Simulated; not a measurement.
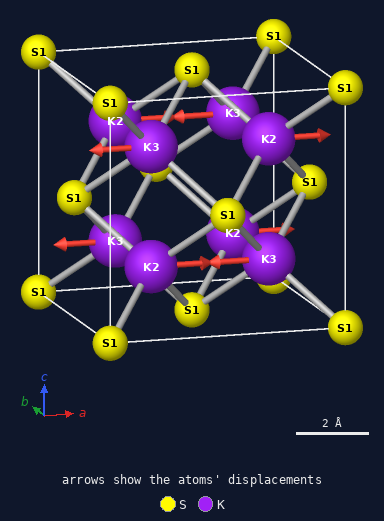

Normal modes of crystalline K$_{2}$S (a generated structure) at a fixed volume, space group Fm-3m (No. 225), at the zone centre. The optical levels lie at 159 (×3), 232 (×3) cm⁻¹. One mode is drawn. Displacements are drawn as red arrows; their common scale and sign are arbitrary. Style: ball-and-stick. Shown: the conventional cell (4 times the calculation's cell), slightly off an axis. Lengths and directions refer to the drawn axes.

The calculation used an electronic-structure code, DFT LDA, scalar-relativistic, plane waves, PAW. (plane-wave cutoff 420 eV; k-point mesh 8 × 8 × 8; occupations fixed; no spin polarisation)

Frequencies are those without the non-analytic (LO–TO) term.

Q: Which of these frequencies is the drawn mode's?

A: The level at 159 cm⁻¹. This is the T₂g mode (triply degenerate; one member of the set is drawn), the lowest optical level, Raman-active by symmetry. The S atoms stay at rest; atoms of one kind move against one another, with no net shift of their sublattice.

The LDA phonon run behind this took 1.9 min (wall time) on one thread (processor not recorded). The command was `dft run input.yaml --threads 1 --pin off --max-ram 1228MiB --backend cpu --events-out ev --progress --plain --runs-dir out`. The program was a development build.
